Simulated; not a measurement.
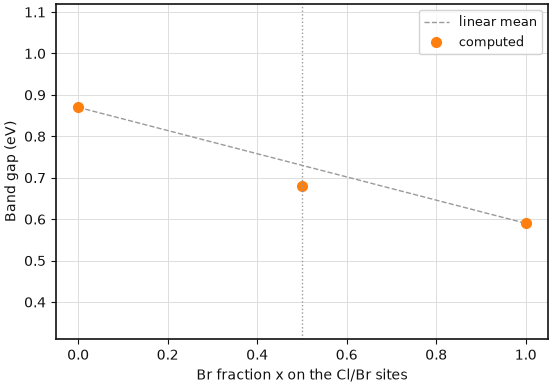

Band gap against composition for ordered alloys between AgCl (x = 0) and AgBr (x = 1) on the rocksalt lattice, each cell relaxed with r2SCAN. Gaps are the smallest over the k points computed, and direct or indirect in the zone of each ordered cell. Computed with an electronic-structure code: PBE, built-in PAW set, spin-orbit coupling, no magnetisation.

| cell | x | atoms | space group | volume (Å³/atom) | gap (eV) | kind |
| --- | --- | --- | --- | --- | --- | --- |
| AgCl | 0.00 | 2 | Fm-3m | 21.33 | 0.87 | indirect |
| Ag₂BrCl | 0.50 | 4 | R-3m ([111] layers) | 22.75 | 0.68 | direct |
| AgBr | 1.00 | 2 | Fm-3m | 24.21 | 0.59 | indirect |

### Estimate the gap of Ag₂BrCl (x = 0.50, 4 atoms, space group P4/mmm, [001] layers).

The linear mean of the end compounds is 0.73 eV; the mean bowing of the other cells, 0.2 eV, turns it into 0.68 eV. The run gives 0.56 eV (indirect), 0.17 eV under the mean: a bowing parameter b = (mean − gap)/[x(1 − x)] of 0.7 eV.

The end compounds differ by 4.3 % in lattice parameter (cube root of the volume). Small ordered cells aren't random alloys; their gaps depend on the ordering. LDA, GGA and most meta-GGA functionals understate gaps. Ag₂BrCl: the cell was built by a generator and needn't be a form met in nature.

Time and hardware: 4 timed runs behind this (inputs of 2 to 4 atoms) took 4.8 to 63 s of wall time each, on 2 threads of AMD EPYC 7R43 (Zen 3) or Arm Neoverse V1 (where recorded). Some hosts were shared with other jobs. The program was a development build.
